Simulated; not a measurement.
# CoO: one change and its effect

System: CoO (F-43m, 2 atoms in the cell).
Method of run A: DFT PBEsol, scalar-relativistic, plane waves, PAW, spin-polarised.

The structure was built on a prototype by a generator; it need not be a known phase. Text and figures count atoms from 1; the logs count them from 0 in places.

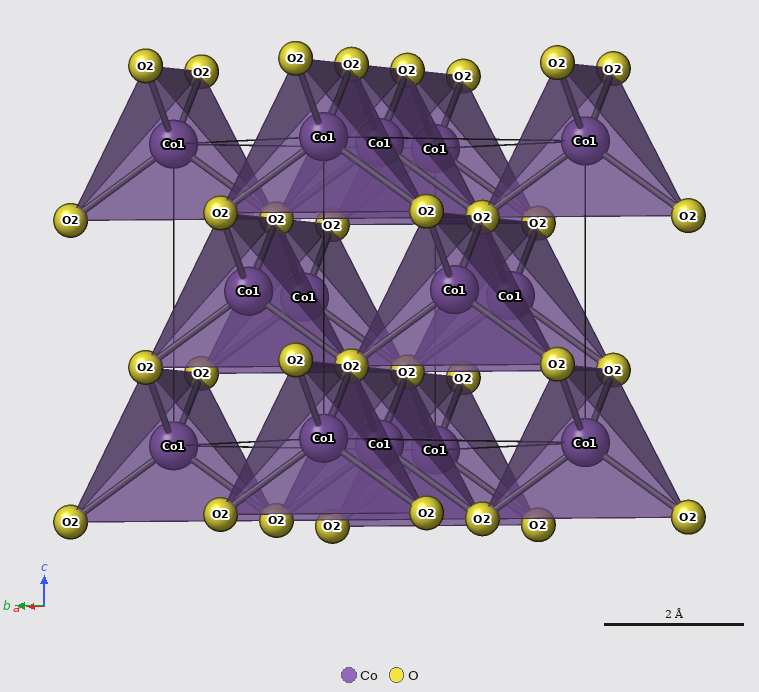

The input geometry (polyhedral view of the cell 4 times as large as that of the calculation, set on its symmetry axes, seen at an oblique angle; polyhedra are completed across the faces of the cell; atoms are numbered from 1 in the order of the input).

## Input, run A
```yaml
crystal:
  lattice:
    - [0.0, 2.174480496, 2.174480496]
    - [2.174480496, 0.0, 2.174480496]
    - [2.174480496, 2.174480496, 0.0]
  atoms:
    - { symbol: Co, position: [0.0, 0.0, 0.0] }
    - { symbol: O, position: [0.25, 0.25, 0.25] }
basis:
  ecutwfc: 420
kpoints:
  mp_grid: { grid: [16, 16, 16] }
hamiltonian:
  xc: pbesol
scf:
  occupations: { method: gaussian, width: 0.1 }
  lower_state_search: "off"
output:
  forces: true
  stress: true
  eigenvalues: true
magnetization:
  spin_polarized: true
  initial_magnetization: 0.0
  spin_locking: { lock_magnetization: hard }
```

Launched with:
```bash
dft run input.yaml --threads 1 --pin off --max-ram 2560MiB --backend cpu --events-out ev --progress --plain --runs-dir out
```

Hardware: 1 thread of Intel Xeon (Sapphire Rapids), 192 GiB of memory available, shared host.

## Output, shortened to warnings, some set-up lines, iterations and results (run A)
```
Warning: output.stress: scf.convergence.dr2_threshold = 1e-7 eV (the SCF's general default) is looser than the 2e-10 eV advised for a printed stress (1e-10 eV for each atom of the cell: 2). What an SCF threshold leaves in a stress goes as its square root, and in the free energy as the threshold itself, and one threshold admits the most on a small cell: of the crystals measured, under no hybrid …
Basis set: ecut = 420 eV, 411 PW (Γ), exchange–correlation on 48×48×48 points (8 copies of the dense FFT grid, shifted against one another)
Symmetry: 24 space group operations
k-points: 145 of 4096 (time reversal used)
Initial density: superposition of atomic densities (chi_scale 0.1, normalization cell, long waves kept (reshape's long-wave potential 0.00 eV rms))
[...]
SCF iter   1: F=—  HF=-5655.560381 eV  |F-HF|=—  |Δ(HF+E_count)|=         —  Δρ=1.94e-1 (↑1.94e-1 ↓1.94e-1)  dr2=2.44e1  dr2_m=0.00e0  M=0.000 μB ∫|m|=0.000 μB  β_m=0.30  …
SCF iter   2: F=—  HF=-5652.648610 eV  |F-HF|=—  |Δ(HF+E_count)|=    2.91e0  Δρ=5.09e-2 (↑5.09e-2 ↓5.09e-2)  dr2=6.80e-1  dr2_m=0.00e0  M=0.000 μB ∫|m|=0.000 μB  β_m=0.28  …
SCF iter   3: F=—  HF=-5652.448769 eV  |F-HF|=—  |Δ(HF+E_count)|=   2.00e-1  Δρ=2.90e-2 (↑2.90e-2 ↓2.90e-2)  dr2=2.06e-1  dr2_m=0.00e0  M=0.000 μB ∫|m|=0.000 μB  β_m=0.51  …
SCF iter   4: F=—  HF=-5652.421566 eV  |F-HF|=—  |Δ(HF+E_count)|=   2.72e-2  Δρ=9.54e-3 (↑9.54e-3 ↓9.54e-3)  dr2=3.88e-2  dr2_m=0.00e0  M=0.000 μB ∫|m|=0.000 μB  β_m=0.75  …
SCF iter   5: F=—  HF=-5652.429109 eV  |F-HF|=—  |Δ(HF+E_count)|=   7.54e-3  Δρ=6.14e-3 (↑6.14e-3 ↓6.14e-3)  dr2=2.55e-2  dr2_m=0.00e0  M=0.000 μB ∫|m|=0.000 μB  β_m=0.59  …
SCF iter   6: F=—  HF=-5652.425527 eV  |F-HF|=—  |Δ(HF+E_count)|=   3.58e-3  Δρ=2.45e-3 (↑2.45e-3 ↓2.45e-3)  dr2=3.56e-3  dr2_m=0.00e0  M=0.000 μB ∫|m|=0.000 μB  β_m=0.58  …
SCF iter   7: F=—  HF=-5652.424971 eV  |F-HF|=—  |Δ(HF+E_count)|=   5.55e-4  Δρ=2.33e-4 (↑2.33e-4 ↓2.33e-4)  dr2=4.50e-5  dr2_m=0.00e0  M=0.000 μB ∫|m|=0.000 μB  β_m=0.79  …
SCF iter   8: F=—  HF=-5652.424989 eV  |F-HF|=—  |Δ(HF+E_count)|=   1.72e-5  Δρ=2.67e-4 (↑2.67e-4 ↓2.67e-4)  dr2=4.90e-5  dr2_m=0.00e0  M=0.000 μB ∫|m|=0.000 μB  β_m=0.79  …
SCF iter   9: F=—  HF=-5652.424981 eV  |F-HF|=—  |Δ(HF+E_count)|=   8.04e-6  Δρ=3.21e-5 (↑3.21e-5 ↓3.21e-5)  dr2=5.82e-7  dr2_m=0.00e0  M=0.000 μB ∫|m|=0.000 μB  β_m=0.85  …
SCF iter  10: F=-5652.424980 eV  HF=-5652.424980 eV  |F-HF|=3.07e-9  |Δ(HF+E_count)|=   6.37e-8  Δρ=2.86e-6 (↑2.86e-6 ↓2.86e-6)  dr2=3.79e-9  dr2_m=0.00e0  M=0.000 μB …
SCF 1 converged in 10 iterations: F = -5652.424980 eV  dr2 = 3.79e-9
SCF converged after 10 iterations
Stability checked in part: among states of this total moment the steps that led to this state did not find it unstable. No probe was made; neither looks for a lower state of another moment (fixed_total_moment; see scf.lower_state_search)
Magnetization: 0.0000 μB (11.5000 up, 11.5000 down)
Absolute magnetization: 0.0000 μB (∫|ρ↑−ρ↓|)
Spin contamination: 0.0000 ħ² per cell (⟨S²⟩ above its minimum at these occupations)
Per-site moments (μB) at R_I (Å): [(0.0, 0.776801581697537), (0.0, 0.776801581697537)]
Free energy (F): -5652.424980 eV
Harris-Foulkes:  -5652.424980 eV  (|F-HF|=3.07e-9)
Internal energy: -5652.411307 eV  (E = F + TS)
E sigma→0 (E₀):  -5652.418143 eV
Entropy (-TS):   -0.013674 eV (-6.837 meV/atom)
Fermi energy:    12.951183 (↑ 12.951183, ↓ 12.951183) eV
--- Per-component energies (eV) ---
  E_band       = -333.400069
  E_kinetic    = 622.733672
  E_local      = -3722.725312  (includes V_loc(G=0)·N_el)
  E_nonlocal   = 512.683416
  E_hartree    = 1537.074274
  E_xc         = -227.565696
  E_vxc        = -294.053936  (∫ρ·V_xc dr)
  E_paw        = -1637.133726  (= ΣΔE_a)
  E_vpaw       = -526.191712  (= ΣTr[D̂ρ^β])
  E_aug_tail   = 0.002304  (compensation charges beyond the density's cutoff)
  E_ewald      = -2737.703947
  E_core_change = 0.223707  (= ΣΔE_core)
  E_smearing   = -0.013674  (= −TS)
  E_closure    = -0.000000  (closes the sum)
  Σ components = -5652.424980   (vs F -5652.424980, Δ=0.00e0)
--- Forces (eV/Å), atoms counted from 1 ---
  atom   1  Co    -0.00000000     0.00000000     0.00000000
  atom   2  O      0.00000000    -0.00000000    -0.00000000
  max |Σ_I F_I| component: 1.57e-16 eV/Å
--- Stress (GPa, compression-positive) ---
       -7.100977       0.000000       0.000000
       -0.000000      -7.100977      -0.000000
        0.000000      -0.000000      -7.100977
  P = ⅓ Tr σ = -7.1010 GPa (-71.010 kbar)
```

The input of run B differs as follows (lines with − go, lines with + come):
```diff
-  initial_magnetization: 0.0
+  initial_magnetization: 3.0
```

Predict how the results change.

The total moment is fixed by the input in run A and run B, so the state need not be the lowest. With the same functional and potentials, run B lies 28.5 meV per atom lower. The net moment of the cell goes from 0.00 to 3.00 μB. The pressure goes from −7.10 to 13.48 GPa. The number of SCF iterations is the same. On the same kind of shared host run B took about 1.9 times as long.

## Output, shortened to warnings, some set-up lines, iterations and results (run B)
```
Warning: output.stress: scf.convergence.dr2_threshold = 1e-7 eV (the SCF's general default) is looser than the 2e-10 eV advised for a printed stress (1e-10 eV for each atom of the cell: 2). What an SCF threshold leaves in a stress goes as its square root, and in the free energy as the threshold itself, and one threshold admits the most on a small cell: of the crystals measured, under no hybrid …
Basis set: ecut = 420 eV, 411 PW (Γ), exchange–correlation on 48×48×48 points (8 copies of the dense FFT grid, shifted against one another)
Symmetry: 24 space group operations
k-points: 145 of 4096 (time reversal used)
Initial density: superposition of atomic densities (chi_scale 0.1, normalization cell, long waves kept (reshape's long-wave potential 0.00 eV rms))
[...]
SCF iter   1: F=—  HF=-5654.194722 eV  |F-HF|=—  |Δ(HF+E_count)|=         —  Δρ=2.24e-1 (↑2.24e-1 ↓1.14e-1)  dr2=1.75e1  dr2_m=7.40e-1  M=3.000 μB ∫|m|=3.000 μB  β_m=0.30  …
SCF iter   2: F=—  HF=-5653.798587 eV  |F-HF|=—  |Δ(HF+E_count)|=   3.96e-1  Δρ=2.79e-1 (↑3.30e-2 ↓2.79e-1)  dr2=1.10e1  dr2_m=3.34e0  M=3.000 μB ∫|m|=3.001 μB  β_m=0.24  …
SCF iter   3: F=—  HF=-5652.039203 eV  |F-HF|=—  |Δ(HF+E_count)|=    1.76e0  Δρ=1.26e-1 (↑8.80e-2 ↓1.26e-1)  dr2=2.57e-1  dr2_m=2.11e0  M=3.000 μB ∫|m|=3.004 μB  β_m=0.26  …
SCF iter   4: F=—  HF=-5652.218584 eV  |F-HF|=—  |Δ(HF+E_count)|=   1.79e-1  Δρ=8.78e-2 (↑6.69e-2 ↓8.78e-2)  dr2=6.59e-2  dr2_m=1.10e0  M=3.000 μB ∫|m|=3.004 μB  β_m=0.53  …
SCF iter   5: F=—  HF=-5652.491522 eV  |F-HF|=—  |Δ(HF+E_count)|=   2.73e-1  Δρ=3.99e-2 (↑1.67e-2 ↓3.99e-2)  dr2=1.55e-1  dr2_m=1.21e-1  M=3.000 μB ∫|m|=3.009 μB  β_m=0.56  …
SCF iter   6: F=—  HF=-5652.482011 eV  |F-HF|=—  |Δ(HF+E_count)|=   9.51e-3  Δρ=6.46e-3 (↑6.46e-3 ↓5.78e-3)  dr2=6.50e-3  dr2_m=5.98e-3  M=3.000 μB ∫|m|=3.008 μB  β_m=0.74  …
SCF iter   7: F=—  HF=-5652.481825 eV  |F-HF|=—  |Δ(HF+E_count)|=   1.86e-4  Δρ=3.24e-3 (↑3.24e-3 ↓1.57e-3)  dr2=8.91e-4  dr2_m=9.54e-4  M=3.000 μB ∫|m|=3.007 μB  β_m=0.87  …
SCF iter   8: F=—  HF=-5652.481946 eV  |F-HF|=—  |Δ(HF+E_count)|=   1.21e-4  Δρ=6.23e-4 (↑6.23e-4 ↓4.55e-4)  dr2=2.09e-5  dr2_m=5.19e-5  M=3.000 μB ∫|m|=3.006 μB  β_m=0.94  …
SCF iter   9: F=—  HF=-5652.481948 eV  |F-HF|=—  |Δ(HF+E_count)|=   2.16e-6  Δρ=5.63e-5 (↑1.94e-5 ↓5.63e-5)  dr2=3.50e-7  dr2_m=2.55e-7  M=3.000 μB ∫|m|=3.006 μB  β_m=0.93  …
SCF iter  10: F=-5652.481948 eV  HF=-5652.481948 eV  |F-HF|=3.03e-8  |Δ(HF+E_count)|=   5.20e-8  Δρ=1.05e-5 (↑9.75e-6 ↓1.05e-5)  dr2=4.12e-8  dr2_m=1.50e-9  M=3.000 μB …
SCF 1 converged in 10 iterations: F = -5652.481948 eV  dr2 = 4.12e-8
SCF converged after 10 iterations
Stability checked in part: among states of this total moment the steps that led to this state did not find it unstable. No probe was made; neither looks for a lower state of another moment (fixed_total_moment; see scf.lower_state_search)
Magnetization: 3.0000 μB (13.0000 up, 10.0000 down)
Absolute magnetization: 3.0057 μB (∫|ρ↑−ρ↓|, with the PAW one-centre terms)
Spin contamination: 0.0105 ħ² per cell (⟨S²⟩ above its minimum at these occupations)
Per-site moments (μB) at R_I (Å): [(2.3411453736790944, 0.776801581697537), (0.3905484298644576, 0.776801581697537)]
Free energy (F): -5652.481948 eV
Harris-Foulkes:  -5652.481948 eV  (|F-HF|=3.03e-8)
Internal energy: -5652.475796 eV  (E = F + TS)
E sigma→0 (E₀):  -5652.478872 eV
Entropy (-TS):   -0.006152 eV (-3.076 meV/atom)
Fermi energy:    13.007996 (↑ 13.380450, ↓ 12.678548) eV
--- Per-component energies (eV) ---
  E_band       = -335.442207
  E_kinetic    = 622.133414
  E_local      = -3719.884253  (includes V_loc(G=0)·N_el)
  E_nonlocal   = 514.048742
  E_hartree    = 1534.190237
  E_xc         = -227.559984
  E_vxc        = -294.036479  (∫ρ·V_xc dr)
  E_paw        = -1637.926081  (= ΣΔE_a)
  E_vpaw       = -526.072080  (= ΣTr[D̂ρ^β])
  E_aug_tail   = 0.002369  (compensation charges beyond the density's cutoff)
  E_ewald      = -2737.703947
  E_core_change = 0.223707  (= ΣΔE_core)
  E_smearing   = -0.006152  (= −TS)
  E_closure    = -0.000000  (closes the sum)
  Σ components = -5652.481948   (vs F -5652.481948, Δ=0.00e0)
--- Forces (eV/Å), atoms counted from 1 ---
  atom   1  Co     0.00000000     0.00000000    -0.00000000
  atom   2  O      0.00000000    -0.00000000    -0.00000000
  max |Σ_I F_I| component: 9.71e-17 eV/Å
--- Stress (GPa, compression-positive) ---
       13.484998       0.000000      -0.000000
       -0.000000      13.484998       0.000000
       -0.000000       0.000000      13.484998
  P = ⅓ Tr σ = 13.4850 GPa (134.850 kbar)
```

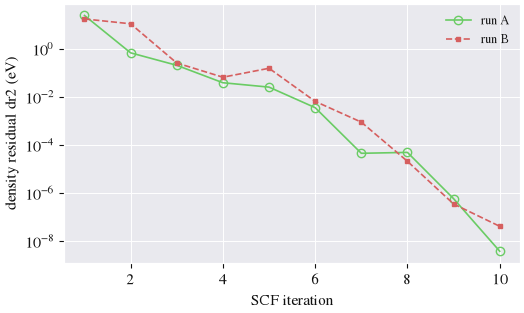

Convergence of the two runs: density residual dr2 against the SCF iteration. Run A takes 10 iterations in all, and run B takes 10.

## The two runs side by side

```csv
quantity,run A,run B
outcome,converged,converged
free energy per atom (eV),−2826.2125,−2826.2410
"energy per atom, smearing taken to zero (eV)",−2826.2091,−2826.2394
gap on the mesh (eV),0.00,0.00
net moment of the cell (μB),0.00,3.00
absolute moment of the cell (μB),0.00,3.01
pressure (GPa),−7.10,13.48
largest force (eV/Å),0.000,0.000
SCF iterations,10,10
irreducible k-points,145,145
plane waves at Γ,411,411
wall time (shared host),4.8 s,9.3 s
```

For both runs: Warnings: the SCF threshold is looser than advised for the printed stress. For run A: The cell is under a tension of 7.1 GPa at this level, so it is not at its volume of zero pressure. For run B: The cell is under a pressure of 13.5 GPa at this level, so it is not at its volume of zero pressure.
